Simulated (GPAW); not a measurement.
# TiAs (Cmmm) in GPAW: single point with PBE

Aim: the single point of TiAs with PBE.

Program: GPAW 26.7.0. These are calculated values, not measurements. Logs are shortened: lines on timing, memory, paths and dates and some standing lists are left out, and cuts for length are marked. The log counts tension as positive stress, the text compression.

## Step 1: Starting point

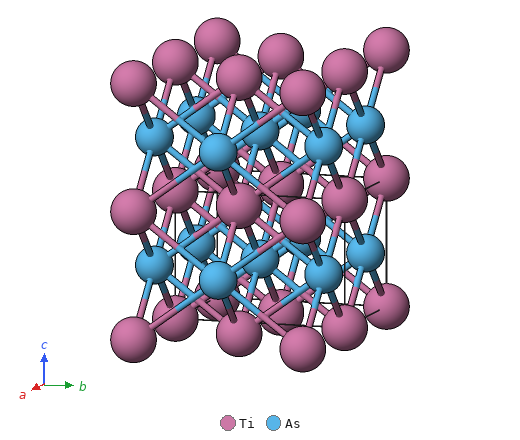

The structure, seen slightly off an axis (titanium pink, arsenic blue).

The cell was built by a generator and needn't be a form met in nature.

## Step 2: Single point, PBE

Input file run.py:

```python
from ase.io import read
from gpaw import PW
from gpaw.dft import DFT

atoms = read('TiAs.cif')

dft = DFT(atoms,
          mode=PW(600),
          xc='PBE',
          kpts={'size': (9, 9, 8), 'gamma': True},
          occupations={'name': 'fermi-dirac', 'width': 0.05},
          nbands=19,
          convergence={'density': 1e-05, 'energy': 1e-05},
          maxiter=150,
          txt='gpaw.txt')
print(f'Energy: {dft.calculate_energy():.6f} eV')
print('Forces (eV/A):')
print(dft.calculate_forces().round(4))
print('Stress (eV/A^3):', dft.calculate_stress().round(6))
dft.write_gpw_file('gs.gpw')
```

Input file TiAs.cif:

```cif
data_TiAs
_cell_length_a 3.03866147
_cell_length_b 3.03866147
_cell_length_c 3.54223000
_cell_angle_alpha 90.00000000
_cell_angle_beta 90.00000000
_cell_angle_gamma 106.08695941
_space_group_name_H-M_alt 'P1'
_space_group_name_Hall 'P 1'
_space_group_IT_number 1
loop_
_space_group_symop_operation_xyz
'x,y,z'
loop_
_atom_site_label
_atom_site_type_symbol
_atom_site_symmetry_multiplicity
_atom_site_Wyckoff_symbol
_atom_site_fract_x
_atom_site_fract_y
_atom_site_fract_z
_atom_site_occupancy
Ti1 Ti 1 a 0.0000000000 0.0000000000 0.0000000000 1
As1 As 1 a 0.5000000000 0.5000000000 0.5000000000 1
```

Potentials or basis: GPAW PAW data sets (gpaw-data 1.2.1), pw.

Run with:

```sh
> OMP_NUM_THREADS=1 python run.py
```

gpaw.txt:

```text
Diagonalizing LCAO Hamiltonian
Converting LCAO to pw mode

           As

       Ti

Atoms  # Å, Bohr magnetons
|   | symbol |        x |        y |        z |    initial magnetic moments |
|---|--------|----------|----------|----------|-----------------------------|
| 0 |     Ti | 0.000000 | 0.000000 | 0.000000 | ( 0.0000,  0.0000,  0.0000) |
| 1 |     As | 1.098330 | 1.459837 | 1.771115 | ( 0.0000,  0.0000,  0.0000) |

Unit cell  # Å
| periodic |         x |        y |        z |  lengths |     angles |
|----------|-----------|----------|----------|----------|------------|
|      yes |  3.038661 | 0.000000 | 0.000000 | 3.038661 |  90.000000 |
|      yes | -0.842001 | 2.919674 | 0.000000 | 3.038661 |  90.000000 |
|      yes |  0.000000 | 0.000000 | 3.542230 | 3.542230 | 106.086959 |

Number of symmetries: 8
Symmetry operations  # r_c * U_cc + t_c -> r_c
|   | kind |            matrix            |
|---|------|------------------------------|
| 0 |  E   |  1, 0, 0,  0, 1, 0,  0, 0, 1 |
| 1 |  σ   |  1, 0, 0,  0, 1, 0,  0, 0,-1 |
| 2 |  σ   |  0, 1, 0,  1, 0, 0,  0, 0, 1 |
| 3 |  C2  |  0, 1, 0,  1, 0, 0,  0, 0,-1 |
| 4 |  σ   |  0,-1, 0, -1, 0, 0,  0, 0, 1 |
| 5 |  C2  |  0,-1, 0, -1, 0, 0,  0, 0,-1 |
| 6 |  C2  | -1, 0, 0,  0,-1, 0,  0, 0, 1 |
| 7 |  i   | -1, 0, 0,  0,-1, 0,  0, 0,-1 |

BZ-sampling:
  Number of BZ points: 648
  Number of IBZ points: 125

  Monkhorst-Pack size: [9, 9, 8]
  Monkhorst-Pack shift: [0.0, 0.0, 0.0625]

K-points  # in reciprocal-cell coordinates
|     |                                coordinates |     weight |
|-----|--------------------------------------------|------------|
|   0 | (  0.00000000,   0.00000000,   0.00000000) | 0.00154321 |
|   1 | (  0.00000000,   0.00000000,   0.12500000) | 0.00308642 |
|   2 | (  0.00000000,   0.00000000,   0.25000000) | 0.00308642 |
|   3 | (  0.00000000,   0.00000000,   0.37500000) | 0.00308642 |
|   4 | (  0.00000000,   0.00000000,   0.50000000) | 0.00154321 |
|   5 | (  0.11111111,  -0.11111111,   0.00000000) | 0.00308642 |
|   6 | (  0.11111111,  -0.11111111,   0.12500000) | 0.00617284 |
|   7 | (  0.11111111,  -0.11111111,   0.25000000) | 0.00617284 |
|   8 | (  0.11111111,  -0.11111111,   0.37500000) | 0.00617284 |
|   9 | (  0.11111111,  -0.11111111,   0.50000000) | 0.00308642 |
| ... |                                            |            |
| 124 | (  0.44444444,   0.44444444,   0.50000000) | 0.00308642 |

Plane wave coefficients: 1073
Cutoff: 600.0 eV

Spin-components: 1 (collinear spins)
Bands:           19
Projectors:      11
Spin-degeneracy: 2
Datatype:        complex128

Parallelization:
  kpt:    1
  domain: 1
  band:   1

Density:
  Valence electrons: 17.0
  Components: 1
  Grid points: [18 18 21]
  Charge: 0.0  # |e|

Potential:
  Grid points: [18 18 21]

species:
  Ti:
    name:    Titanium
    Z:       22.0
    valence: 12
    core:    10
    charge:  0.0  # [|e|]
    compensation charges:
      type: gauss
      rc: 0.38  # [Å]
      lmax: 2
    cutoffs:
      filter: 2.23  # [Å]
      core: 1.02  # [Å]
    projectors
    | kind |    occ | energy [eV] | rcut [Å] |
    |------|--------|-------------|----------|
    |   3s |  2.000 |     -62.623 |    1.270 |
    |   4s |  2.000 |      -4.466 |    1.270 |
    |   3p |  6.000 |     -38.862 |    1.058 |
    |   4p |  0.000 |      -1.466 |    1.058 |
    |   3d |  2.000 |      -4.258 |    1.058 |
    |    d |        |      22.953 |    1.058 |

    Using partial waves for Ti as LCAO basis

  As:
    name:    Arsenic
    Z:       33.0
    valence: 5
    core:    28
    charge:  0.0  # [|e|]
    compensation charges:
      type: gauss
      rc: 0.33  # [Å]
      lmax: 2
    cutoffs:
      filter: 1.87  # [Å]
      core: 2.96  # [Å]
    projectors
    | kind |    occ | energy [eV] | rcut [Å] |
    |------|--------|-------------|----------|
    |   4s |  2.000 |     -14.487 |    1.058 |
    |   4p |  3.000 |      -5.196 |    1.058 |
    |    s |        |      12.725 |    1.058 |
    |    p |        |      22.016 |    1.058 |
    |    d |        |       0.000 |    1.058 |

    Using partial waves for As as LCAO basis

Reference energy: -84726.987882  # eV

eigensolver:
  PPCG
  Converge bands: occupied
  niter=2

density mixing:
  MSR1-Mixer
  Pratt-step length: 0.05
  Maximum mixing coefficient: 0.75
  Old densities: 10
  SVD Regularization: 0.005
  Good broyden scale: 1.0
  Trust region scale: 1.0
  Backstep threshold: 4.0
  History deletion threshold: 6.0
  Fourier metric: weight=20.0, sigma=0.015

occupation numbers:
  Fermi-Dirac:
    width: 0.0500  # eV

poisson solver:
  ecut: 4800.0  # eV

xc functional:
  name: PBE with 2 nearest neighbor stencil

convergence criteria:
- Maximum integral of absolute [dens]ity change: 1e-05 electrons / valence electron
- Maximum [total energy] change in last 3 cyles: 1e-05 eV / valence electron
- Maximum integral of absolute [eigenst]ate change: 4e-08 eV^2 / valence electron
maximum number of iterations: 150

SCF iterations
|iter     | |      energy | eigst |  dens |
|---------|-|-------------|-------|-------|
|iter:   1| |  -12.595978 | +0.17 |       |
|iter:   2| |  -12.575441 | -3.02 | -1.31 |
|iter:   3| |  -12.499236 | -2.43 | -1.35 |
|iter:   4| |  -12.499124 | -3.05 | -1.84 |
|iter:   5| |  -12.497814 | -3.71 | -2.24 |
|iter:   6| |  -12.497973 | -4.40 | -2.53 |
|iter:   7| |  -12.497980c| -5.94 | -3.35 |
|iter:   8| |  -12.497981c| -7.48c| -4.14 |
|iter:   9| |  -12.497981c| -7.57c| -4.68 |
|iter:  10| |  -12.497981c| -8.32c| -5.58c|
SCF steps: 10
Energy contributions relative to reference atoms: (reference = -84726.987882)

Energy contributions:
  Kinetic:          23.003312
  Coulomb:         -20.089586
  Zero:             -0.051654
  External:          0.000000
  Xc:              -15.353907
  Entropy:          -0.012289
  Spinorbit:         0.000000
  ----------------------------
  Free energy:     -12.504125
  Extrapolated:    -12.497981

Forces  # eV/Ang
|       x |       y |       z |
|---------|---------|---------|
| 0.00000 | 0.00000 | 0.00000 |  # Ti   0
| 0.00000 | 0.00000 | 0.00000 |  # As   1

Stress tensor  # eV/Ang^3
|         x |         y |         z |
|-----------|-----------|-----------|
| -0.042325 |  0.000924 |  0.000000 |
|  0.000924 | -0.041792 |  0.000000 |
|  0.000000 |  0.000000 | -0.040045 |

Writing to gs.gpw (mode='')

  __  _  _
 | _ |_)|_||  |
 |__||  | ||/\| - 26.7.0

Input parameters:
  mode=PW(ecut=600.0),
  convergence={'density': 1e-05, 'energy': 1e-05},
  kpts=MonkhorstPack(size=(9, 9, 8), gamma=True),
  maxiter=150,
  nbands=19,
  occupations=Occupations(name='fermi-dirac', width=0.05),
  xc=XC(name='PBE')
# Writing to gs.gpw (mode='')
```

It took 40 s on 1 thread of Arm Neoverse V2, shared host; peak memory 0.2 GiB.

What came out:

```yaml
Free_energy: -12.5041 eV
Pressure: 6.6 GPa
Band_gap_on_the_k_mesh: none (metal or under the smearing width)
```

Stress tensor (GPa, compression positive):
```
 6.78 -0.15  0.00
-0.15  6.70  0.00
 0.00  0.00  6.42
```

Levels at points of the mesh, in eV from the Fermi level:
```csv
k point,band 6,band 7,band 8,band 9,band 10,band 11,band 12,band 13
"(0.00, 0.00, 0.00)",-2.24,-1.97,-1.08,0.80,1.14,1.22,1.76,2.45
"(0.00, 0.00, 0.50)",-7.34,-1.94,-0.70,0.78,0.90,1.57,3.92,6.55
```

## Step 3: The reference run

An earlier run on the cell as given: functional PBE; potentials or basis GPAW PAW data sets (gpaw-data 1.2.1); cutoff 600 eV; basis pw; k mesh 9 × 9 × 8; occupations fermi-dirac, width 0.05 eV; no spin polarisation.

* Pressure: 6.6 GPa
* Band gap on the k mesh: none (metal or under the smearing width)
